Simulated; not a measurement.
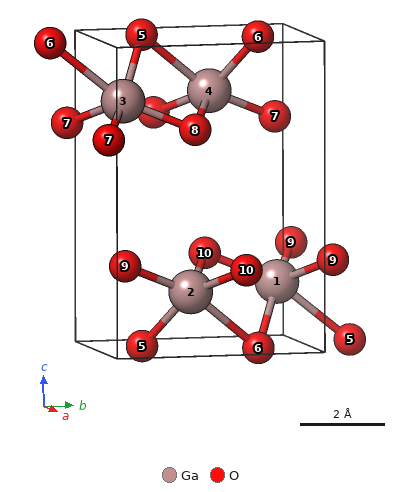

Fig. 1: The structure as given in the input (ball-and-stick view of the cell of the calculation, seen slightly off an axis; bonded neighbours outside the cell are drawn too; atoms are numbered from 1 in the order of the input). An atom can appear more than once, as a periodic image.

# Run report: Ga2O3, geometry relaxation (part 1 of 3)

Ga2O3 (P-1, 10 atoms in the cell), computed with DFT PBE, scalar-relativistic, plane waves, PAW, no spin polarisation.

The structure was made by a generator, so it may or may not be a known phase. Figures and captions count atoms from 1; the log counts them from 0 in places.

What the program printed:
```
Engine: dft, x86_64-unknown-linux-gnu
Pseudopotentials: kind: paw
Pseudopotential: Ga, paw, valence charge 13, recommended cutoff 420 eV (normal), Ga.paw
Pseudopotential: O, paw, valence charge 6, recommended cutoff 420 eV (normal), O.paw
Functional definition: PBE
  parameter kappa = 0.804
  parameter beta = 0.06672455060314922
  exchange = pbe_x(kappa = kappa, mu = beta*pi^2/3)
  correlation = pbe_c(beta = beta)
Crystal: 10 atoms, lattice volume = 122.243 Å³
Basis set: ecut = 420 eV, 2401 PW (Γ), exchange–correlation on 48×72×108 points (8 copies of the dense FFT grid, shifted against one another)
Bands: 54, of which v1, the nominal top of the filled ones, is band 44 counted from 1 (43 counted from 0)
Symmetry: 2 space group operations
Space group: P-1 (ITA 2), of the structure as read, at distance tolerance 5.0e-5 Å
k-points: 124 of 240
Non-local potential: Ga, projectors of the file, l = 0: 2, l = 1: 2, l = 2: 3, l = 3: 1
Non-local potential: O, projectors of the file, l = 0: 2, l = 1: 2, l = 2: 1
PAW form: soft (Blöchl's): semilocal exchange-correlation on the pseudo side does not see the compensation charge
PAW one-centre angular grid: Ga, 590 points (default); XC on 64 Gauss nodes
PAW one-centre angular grid: O, 110 points (default); XC on 64 Gauss nodes
Initial density: superposition of atomic densities (neutral atoms: chi_scale 0, normalization atom), corrected by the library's trained network
Initial wavefunctions: pseudopotential atomic-orbital guess
Functional: x = pbe(κ = 0.804, μ = 0.2195149727645171), c = pbe(β = 0.06672455060314922)
SCF iter   1: F=—  HF=-18538.734771 eV  |F-HF|=—  |Δ(HF+E_count)|=         —  Δρ=4.79e-3  dr2=6.61e-2  ethr=1.77e-3  ⟨swp⟩=5.0  Hψ=20971  notcnv=0  defer=978
preconditioner: auto → Resta (q_TF=auto, 2.583 Å⁻¹)  ε∞=4.4  [insulator: Δε(μ)=2.444 eV  Ē_g=17.160 eV  n_scr=40 (ndim 8)  ℏωp=31.5 eV  f_vac=0.169  ε∞_Penn≈4.4]
SCF iter   2: F=—  HF=-18538.721387 eV  |F-HF|=—  |Δ(HF+E_count)|=   1.34e-2  Δρ=2.93e-3  dr2=9.99e-3  ethr=7.51e-5  ⟨swp⟩=2.3  Hψ=12217  notcnv=0  defer=990
SCF iter   3: F=—  HF=-18538.719222 eV  |F-HF|=—  |Δ(HF+E_count)|=   2.17e-3  Δρ=9.23e-4  dr2=3.92e-3  ethr=1.14e-5  ⟨swp⟩=2.0  Hψ=9721  notcnv=0  defer=992
SCF iter   4: F=—  HF=-18538.718242 eV  |F-HF|=—  |Δ(HF+E_count)|=   9.79e-4  Δρ=3.48e-4  dr2=1.03e-4  ethr=4.45e-6  ⟨swp⟩=3.5  Hψ=11954  notcnv=0  defer=992
SCF iter   5: F=—  HF=-18538.718246 eV  |F-HF|=—  |Δ(HF+E_count)|=   3.43e-6  Δρ=2.05e-4  dr2=4.01e-5  ethr=1.17e-7  ⟨swp⟩=2.0  Hψ=11149  notcnv=0  defer=969
SCF iter   6: F=—  HF=-18538.718168 eV  |F-HF|=—  |Δ(HF+E_count)|=   7.77e-5  Δρ=3.48e-5  dr2=1.54e-6  ethr=4.56e-8  ⟨swp⟩=2.0  Hψ=10477  notcnv=0  defer=654
SCF iter   7: F=—  HF=-18538.718170 eV  |F-HF|=—  |Δ(HF+E_count)|=   1.39e-6  Δρ=1.66e-5  dr2=2.50e-7  ethr=1.75e-9  ⟨swp⟩=2.0  Hψ=11473  notcnv=0  defer=660
SCF iter   8: F=-18538.718170 eV  HF=-18538.718170 eV  |F-HF|=1.34e-8  |Δ(HF+E_count)|=   4.69e-8  Δρ=7.71e-6  dr2=5.77e-8  ethr=1.14e-10  ⟨swp⟩=13.9  Hψ=38728  notcnv=0
SCF 1 converged in 8 iterations: F = -18538.718170 eV  dr2 = 5.77e-8
  greatest PAW one-centre occupation: 0.997 electrons in one spin orbital (limit 2), on the Ga atom at site 2 (counted from 0), in its partial waves of l = 2
relax step   1: F+E_penalty+E_count = -18538.71816955 eV  Δ(F+E_penalty+E_count) = +0.000e0 eV  max|allowed force component| = 1.831e-3 eV/Å  Δτ_max = 0.0000 Å  P = +0.015 GPa  Ω = 122.243 Å³  (8 SCF iters, dr2 threshold 1.00e-7 eV, accepted)
Crystal: 10 atoms, lattice volume = 122.183 Å³
Basis set: ecut = 420 eV, 2397 PW (Γ), exchange–correlation on 48×72×108 points (8 copies of the dense FFT grid, shifted against one another)
Initial density: handed on by an earlier stage of this run
Initial wavefunctions: those handed on with the density
iter 1 solved again at ethr=4.34e-8 eV; its pass at ethr=3.10e-3 eV (dr2=3.81e-5 eV) is discarded
SCF iter   1: F=—  HF=-18538.718506 eV  |F-HF|=—  |Δ(HF+E_count)|=         —  Δρ=3.28e-4  dr2=3.74e-5  ethr=4.34e-8  ⟨swp⟩=2.4  Hψ=24252  notcnv=0  defer=632
preconditioner: auto → Resta (q_TF=auto, 2.583 Å⁻¹)  ε∞=4.4  [insulator: Δε(μ)=2.452 eV  Ē_g=17.157 eV  n_scr=40 (ndim 8)  ℏωp=31.5 eV  f_vac=0.168  ε∞_Penn≈4.4]
SCF iter   2: F=—  HF=-18538.718437 eV  |F-HF|=—  |Δ(HF+E_count)|=   6.85e-5  Δρ=1.59e-4  dr2=9.03e-6  ethr=4.25e-8  ⟨swp⟩=2.0  Hψ=10677  notcnv=0  defer=632
SCF iter   3: F=—  HF=-18538.718433 eV  |F-HF|=—  |Δ(HF+E_count)|=   3.97e-6  Δρ=3.45e-5  dr2=1.36e-6  ethr=1.03e-8  ⟨swp⟩=2.0  Hψ=10740  notcnv=0  defer=632
SCF iter   4: F=—  HF=-18538.718434 eV  |F-HF|=—  |Δ(HF+E_count)|=   9.64e-7  Δρ=1.25e-5  dr2=1.72e-7  ethr=1.55e-9  ⟨swp⟩=2.4  Hψ=11368  notcnv=0  defer=632
SCF iter   5: F=—  HF=-18538.718434 eV  |F-HF|=—  |Δ(HF+E_count)|=   6.93e-8  Δρ=5.70e-6  dr2=3.81e-8  ethr=1.96e-10  ⟨swp⟩=2.0  Hψ=11069  notcnv=0  defer=632
SCF iter   6: F=-18538.718434 eV  HF=-18538.718434 eV  |F-HF|=2.35e-9  |Δ(HF+E_count)|=   1.25e-9  Δρ=1.46e-6  dr2=2.98e-9  ethr=5.70e-12  ⟨swp⟩=7.8  Hψ=38550  notcnv=0
SCF 2 converged in 6 iterations: F = -18538.718434 eV  dr2 = 2.98e-9
relax step   2: F+E_penalty+E_count = -18538.71843435 eV  Δ(F+E_penalty+E_count) = -2.648e-4 eV  max|allowed force component| = 1.451e-3 eV/Å  Δτ_max = 0.0015 Å  P = +0.009 GPa  Ω = 122.183 Å³  energy of the carried Pulay correction = +2.494e-4 eV  (6 SCF iters, dr2 threshold 5.02e-9 eV, accepted)
Crystal: 10 atoms, lattice volume = 122.050 Å³
Basis set: ecut = 420 eV, 2393 PW (Γ), exchange–correlation on 48×72×108 points (8 copies of the dense FFT grid, shifted against one another)
iter 1 solved again at ethr=2.85e-7 eV; its pass at ethr=3.10e-3 eV (dr2=2.51e-4 eV) is discarded
SCF iter   1: F=—  HF=-18538.719105 eV  |F-HF|=—  |Δ(HF+E_count)|=         —  Δρ=8.39e-4  dr2=2.48e-4  ethr=2.85e-7  ⟨swp⟩=2.0  Hψ=24010  notcnv=0  defer=989
preconditioner: auto → Resta (q_TF=auto, 2.584 Å⁻¹)  ε∞=4.4  [insulator: Δε(μ)=2.447 eV  Ē_g=17.158 eV  n_scr=40 (ndim 8)  ℏωp=31.5 eV  f_vac=0.167  ε∞_Penn≈4.4]
SCF iter   2: F=—  HF=-18538.719056 eV  |F-HF|=—  |Δ(HF+E_count)|=   4.92e-5  Δρ=4.06e-4  dr2=5.94e-5  ethr=2.82e-7  ⟨swp⟩=2.0  Hψ=10379  notcnv=0  defer=663
SCF iter   3: F=—  HF=-18538.719002 eV  |F-HF|=—  |Δ(HF+E_count)|=   5.44e-5  Δρ=8.76e-5  dr2=8.55e-6  ethr=6.75e-8  ⟨swp⟩=2.0  Hψ=10745  notcnv=0  defer=640
SCF iter   4: F=—  HF=-18538.719001 eV  |F-HF|=—  |Δ(HF+E_count)|=   1.16e-6  Δρ=3.11e-5  dr2=1.11e-6  ethr=9.71e-9  ⟨swp⟩=2.0  Hψ=11112  notcnv=0  defer=633
SCF iter   5: F=—  HF=-18538.719001 eV  |F-HF|=—  |Δ(HF+E_count)|=   4.25e-7  Δρ=1.67e-5  dr2=3.34e-7  ethr=1.26e-9  ⟨swp⟩=2.0  Hψ=11076  notcnv=0  defer=633
SCF iter   6: F=—  HF=-18538.719001 eV  |F-HF|=—  |Δ(HF+E_count)|=   2.85e-8  Δρ=3.78e-6  dr2=2.29e-8  ethr=3.79e-10  ⟨swp⟩=2.0  Hψ=11011  notcnv=0  defer=633
SCF iter   7: F=—  HF=-18538.719001 eV  |F-HF|=—  |Δ(HF+E_count)|=   2.58e-8  Δρ=1.87e-6  dr2=3.83e-9  ethr=2.60e-11  ⟨swp⟩=2.0  Hψ=11047  notcnv=0  defer=633
SCF iter   8: F=-18538.719001 eV  HF=-18538.719001 eV  |F-HF|=4.33e-10  |Δ(HF+E_count)|=   1.51e-9  Δρ=5.76e-7  dr2=5.36e-10  ethr=1.28e-12  ⟨swp⟩=10.3  Hψ=38260  notcnv=0
SCF 3 converged in 8 iterations: F = -18538.719001 eV  dr2 = 5.36e-10
relax step   3: F+E_penalty+E_count = -18538.71900120 eV  Δ(F+E_penalty+E_count) = -5.669e-4 eV  max|allowed force component| = 1.465e-3 eV/Å  Δτ_max = 0.0039 Å  P = -0.006 GPa  Ω = 122.050 Å³  energy of the carried Pulay correction = +8.065e-4 eV  (8 SCF iters, dr2 threshold 1.13e-9 eV, accepted)
Crystal: 10 atoms, lattice volume = 122.081 Å³
iter 1 solved again at ethr=1.56e-8 eV; its pass at ethr=3.10e-3 eV (dr2=1.37e-5 eV) is discarded
SCF iter   1: F=—  HF=-18538.718934 eV  |F-HF|=—  |Δ(HF+E_count)|=         —  Δρ=1.95e-4  dr2=1.38e-5  ethr=1.56e-8  ⟨swp⟩=2.8  Hψ=23992  notcnv=0  defer=633
preconditioner: auto → Resta (q_TF=auto, 2.583 Å⁻¹)  ε∞=4.4  [insulator: Δε(μ)=2.449 eV  Ē_g=17.156 eV  n_scr=40 (ndim 8)  ℏωp=31.5 eV  f_vac=0.168  ε∞_Penn≈4.4]
SCF iter   2: F=—  HF=-18538.718873 eV  |F-HF|=—  |Δ(HF+E_count)|=   6.03e-5  Δρ=9.24e-5  dr2=3.07e-6  ethr=1.56e-8  ⟨swp⟩=2.0  Hψ=10821  notcnv=0  defer=633
SCF iter   3: F=—  HF=-18538.718875 eV  |F-HF|=—  |Δ(HF+E_count)|=   1.61e-6  Δρ=1.98e-5  dr2=4.28e-7  ethr=3.49e-9  ⟨swp⟩=2.2  Hψ=10878  notcnv=0  defer=633
SCF iter   4: F=—  HF=-18538.718875 eV  |F-HF|=—  |Δ(HF+E_count)|=   3.89e-8  Δρ=6.68e-6  dr2=5.62e-8  ethr=4.87e-10  ⟨swp⟩=2.0  Hψ=11121  notcnv=0  defer=633
SCF iter   5: F=—  HF=-18538.718875 eV  |F-HF|=—  |Δ(HF+E_count)|=   2.99e-8  Δρ=4.35e-6  dr2=2.31e-8  ethr=6.38e-11  ⟨swp⟩=2.0  Hψ=11364  notcnv=0  defer=633
SCF iter   6: F=—  HF=-18538.718875 eV  |F-HF|=—  |Δ(HF+E_count)|=   2.95e-9  Δρ=9.72e-7  dr2=1.34e-9  ethr=2.63e-11  ⟨swp⟩=2.0  Hψ=11019  notcnv=0  defer=633
SCF iter   7: F=-18538.718875 eV  HF=-18538.718875 eV  |F-HF|=2.44e-10  |Δ(HF+E_count)|=   1.39e-9  Δρ=5.55e-7  dr2=3.33e-10  ethr=1.00e-12  ⟨swp⟩=8.6  Hψ=34461  notcnv=0
SCF 4 converged in 7 iterations: F = -18538.718875 eV  dr2 = 3.33e-10
relax step   4: F+E_penalty+E_count = -18538.71887501 eV  Δ(F+E_penalty+E_count) = +1.262e-4 eV  max|allowed force component| = 1.012e-3 eV/Å  Δτ_max = 0.0009 Å  P = +0.001 GPa  Ω = 122.081 Å³  energy of the carried Pulay correction = +6.775e-4 eV  (7 SCF iters, dr2 threshold 6.04e-10 eV, accepted)
Crystal: 10 atoms, lattice volume = 122.095 Å³
iter 1 solved again at ethr=1.59e-9 eV; its pass at ethr=3.10e-3 eV (dr2=1.40e-6 eV) is discarded
SCF iter   1: F=—  HF=-18538.718873 eV  |F-HF|=—  |Δ(HF+E_count)|=         —  Δρ=6.21e-5  dr2=1.39e-6  ethr=1.59e-9  ⟨swp⟩=2.1  Hψ=24287  notcnv=0  defer=208
preconditioner: auto → Resta (q_TF=auto, 2.583 Å⁻¹)  ε∞=4.4  [insulator: Δε(μ)=2.450 eV  Ē_g=17.157 eV  n_scr=40 (ndim 8)  ℏωp=31.5 eV  f_vac=0.168  ε∞_Penn≈4.4]
SCF iter   2: F=—  HF=-18538.718814 eV  |F-HF|=—  |Δ(HF+E_count)|=   5.87e-5  Δρ=2.93e-5  dr2=3.19e-7  ethr=1.57e-9  ⟨swp⟩=3.0  Hψ=12538  notcnv=0  defer=208
SCF iter   3: F=—  HF=-18538.718814 eV  |F-HF|=—  |Δ(HF+E_count)|=   6.56e-9  Δρ=6.34e-6  dr2=4.23e-8  ethr=3.62e-10  ⟨swp⟩=2.0  Hψ=10661  notcnv=0  defer=208
SCF iter   4: F=—  HF=-18538.718814 eV  |F-HF|=—  |Δ(HF+E_count)|=   3.23e-9  Δρ=2.18e-6  dr2=6.29e-9  ethr=4.81e-11  ⟨swp⟩=2.0  Hψ=11079  notcnv=0  defer=208
SCF iter   5: F=—  HF=-18538.718814 eV  |F-HF|=—  |Δ(HF+E_count)|=   4.05e-9  Δρ=1.32e-6  dr2=2.21e-9  ethr=7.15e-12  ⟨swp⟩=2.0  Hψ=11113  notcnv=0  defer=208
SCF iter   6: F=-18538.718814 eV  HF=-18538.718814 eV  |F-HF|=1.49e-10  |Δ(HF+E_count)|=  2.91e-11  Δρ=3.81e-7  dr2=1.88e-10  ethr=1.00e-12  ⟨swp⟩=6.5  Hψ=36592  notcnv=0
SCF 5 converged in 6 iterations: F = -18538.718814 eV  dr2 = 1.88e-10
relax step   5: F+E_penalty+E_count = -18538.71881393 eV  Δ(F+E_penalty+E_count) = +6.108e-5 eV  max|allowed force component| = 7.777e-4 eV/Å  Δτ_max = 0.0003 Å  P = +0.001 GPa  Ω = 122.095 Å³  energy of the carried Pulay correction = +6.156e-4 eV  (6 SCF iters, dr2 threshold 3.04e-10 eV, accepted)
Initial wavefunctions: pseudopotential atomic-orbital guess (no wavefunctions were taken with the density)
iter 1 solved again at ethr=1.73e-8 eV; its pass at ethr=3.10e-3 eV (dr2=1.52e-5 eV) is discarded
SCF iter   1: F=—  HF=-18538.718199 eV  |F-HF|=—  |Δ(HF+E_count)|=         —  Δρ=2.24e-5  dr2=4.84e-8  ethr=1.73e-8  ⟨swp⟩=4.7  Hψ=44853  notcnv=0  defer=992
preconditioner: auto → Resta (q_TF=auto, 2.583 Å⁻¹)  ε∞=4.4  [insulator: Δε(μ)=2.449 eV  Ē_g=17.171 eV  n_scr=40 (ndim 8)  ℏωp=31.5 eV  f_vac=0.168  ε∞_Penn≈4.4]
SCF iter   2: F=—  HF=-18538.718147 eV  |F-HF|=—  |Δ(HF+E_count)|=   5.25e-5  Δρ=1.15e-5  dr2=1.51e-8  ethr=5.50e-11  ⟨swp⟩=3.0  Hψ=12719  notcnv=0  defer=921
SCF iter   3: F=—  HF=-18538.718149 eV  |F-HF|=—  |Δ(HF+E_count)|=   2.28e-6  Δρ=2.67e-6  dr2=1.90e-9  ethr=1.72e-11  ⟨swp⟩=2.0  Hψ=11142  notcnv=0  defer=921
SCF iter   4: F=—  HF=-18538.718149 eV  |F-HF|=—  |Δ(HF+E_count)|=   8.80e-8  Δρ=3.62e-7  dr2=7.66e-11  ethr=2.16e-12  ⟨swp⟩=2.0  Hψ=11511  notcnv=0  defer=921
SCF iter   5: F=—  HF=-18538.718149 eV  |F-HF|=—  |Δ(HF+E_count)|=  9.46e-11  Δρ=1.60e-7  dr2=1.39e-11  ethr=1.00e-12  ⟨swp⟩=1.0  Hψ=6061  notcnv=0  defer=921
SCF iter   6: F=—  HF=-18538.718149 eV  |F-HF|=—  |Δ(HF+E_count)|=  1.71e-10  Δρ=7.39e-8  dr2=5.61e-12  ethr=1.00e-12  ⟨swp⟩=14.9  Hψ=41469  notcnv=0
SCF iter   7: F=-18538.718149 eV  HF=-18538.718149 eV  |F-HF|=7.28e-12  |Δ(HF+E_count)|=  1.09e-11  Δρ=1.82e-8  dr2=4.64e-13  ethr=1.00e-12  ⟨swp⟩=5.9  Hψ=28727  notcnv=0
SCF 6 converged in 7 iterations: F = -18538.718149 eV  dr2 = 4.64e-13
relax step   6: F+E_penalty+E_count = -18538.71814903 eV  Δ(F+E_penalty+E_count) = +6.649e-4 eV  max|allowed force component| = 7.736e-4 eV/Å  Δτ_max = 0.0000 Å  P = -0.007 GPa  Ω = 122.095 Å³  stress off target by 2.87e-2 GPa  SCF on the basis re-selected at this cell (its energy is not comparable with the rows above)  (7 SCF iters)
basis re-selected at this cell: Δ(F+E_penalty+E_count) = +6.649e-4 eV, ΔP = -0.008 GPa vs the last step (what re-selecting the basis moved, of the pressure what is left beyond the Pulay correction that the steps carried, after the strain that the cell walked since its last selection, with what the two solves' SCF thresholds leave and, on support functions, any second-order correction that the steps lacked; it is no measure of the basis error at this ecutwfc). This SCF's stress stands 2.87e-2 GPa from its target on what of the cell is left free (relax.cell.stress_tol is 1.00e-2 GPa) and its largest allowed force component is 7.74e-4 eV/Å (relax.f_tol is 1.00e-3 eV/Å): not within both, so this SCF does not close the relaxation
Crystal: 10 atoms, lattice volume = 122.223 Å³
Basis set: ecut = 420 eV, 2399 PW (Γ), exchange–correlation on 48×72×108 points (8 copies of the dense FFT grid, shifted against one another)
iter 1 solved again at ethr=1.63e-7 eV; its pass at ethr=3.10e-3 eV (dr2=1.43e-4 eV) is discarded
SCF iter   1: F=—  HF=-18538.717692 eV  |F-HF|=—  |Δ(HF+E_count)|=         —  Δρ=6.28e-4  dr2=1.42e-4  ethr=1.63e-7  ⟨swp⟩=2.1  Hψ=24384  notcnv=0  defer=974
preconditioner: auto → Resta (q_TF=auto, 2.583 Å⁻¹)  ε∞=4.4  [insulator: Δε(μ)=2.455 eV  Ē_g=17.155 eV  n_scr=40 (ndim 8)  ℏωp=31.5 eV  f_vac=0.169  ε∞_Penn≈4.4]
SCF iter   2: F=—  HF=-18538.717665 eV  |F-HF|=—  |Δ(HF+E_count)|=   2.68e-5  Δρ=3.01e-4  dr2=3.29e-5  ethr=1.61e-7  ⟨swp⟩=2.0  Hψ=10375  notcnv=0  defer=633
SCF iter   3: F=—  HF=-18538.717596 eV  |F-HF|=—  |Δ(HF+E_count)|=   6.88e-5  Δρ=5.93e-5  dr2=3.78e-6  ethr=3.74e-8  ⟨swp⟩=2.0  Hψ=10648  notcnv=0  defer=633
SCF iter   4: F=—  HF=-18538.717598 eV  |F-HF|=—  |Δ(HF+E_count)|=   1.52e-6  Δρ=2.21e-5  dr2=5.96e-7  ethr=4.29e-9  ⟨swp⟩=2.0  Hψ=11107  notcnv=0  defer=633
SCF iter   5: F=—  HF=-18538.717598 eV  |F-HF|=—  |Δ(HF+E_count)|=   3.34e-7  Δρ=1.20e-5  dr2=1.80e-7  ethr=6.78e-10  ⟨swp⟩=2.0  Hψ=10814  notcnv=0  defer=633
SCF iter   6: F=—  HF=-18538.717598 eV  |F-HF|=—  |Δ(HF+E_count)|=   3.57e-9  Δρ=3.26e-6  dr2=1.59e-8  ethr=2.05e-10  ⟨swp⟩=2.0  Hψ=11011  notcnv=0  defer=633
SCF iter   7: F=—  HF=-18538.717598 eV  |F-HF|=—  |Δ(HF+E_count)|=   1.37e-8  Δρ=1.43e-6  dr2=2.51e-9  ethr=1.80e-11  ⟨swp⟩=2.0  Hψ=10823  notcnv=0  defer=633
SCF iter   8: F=-18538.717598 eV  HF=-18538.717598 eV  |F-HF|=2.33e-10  |Δ(HF+E_count)|=   1.36e-9  Δρ=4.63e-7  dr2=3.44e-10  ethr=2.34e-12  ⟨swp⟩=9.9  Hψ=34754  notcnv=0
SCF 7 converged in 8 iterations: F = -18538.717598 eV  dr2 = 3.44e-10
relax step   7: F+E_penalty+E_count = -18538.71759789 eV  Δ(F+E_penalty+E_count) = +5.511e-4 eV  max|allowed force component| = 9.864e-4 eV/Å  Δτ_max = 0.0027 Å  P = +0.005 GPa  Ω = 122.223 Å³  energy of the carried Pulay correction = -5.683e-4 eV  (8 SCF iters, dr2 threshold 2.06e-9 eV, accepted)
Crystal: 10 atoms, lattice volume = 122.249 Å³
iter 1 solved again at ethr=5.49e-9 eV; its pass at ethr=3.10e-3 eV (dr2=4.83e-6 eV) is discarded
```

Run time: the PBE cell relaxation behind this (10 atoms in its input) took 8.4 min of wall time on one thread of AMD EPYC 7B13 (Zen 3), with a peak memory of 0.85 GiB. Command: `dft run input.yaml --threads 1 --pin off --max-ram 2560MiB --backend cpu --events-out ev --progress --plain --runs-dir out`. The host was shared, and the program was a development build.
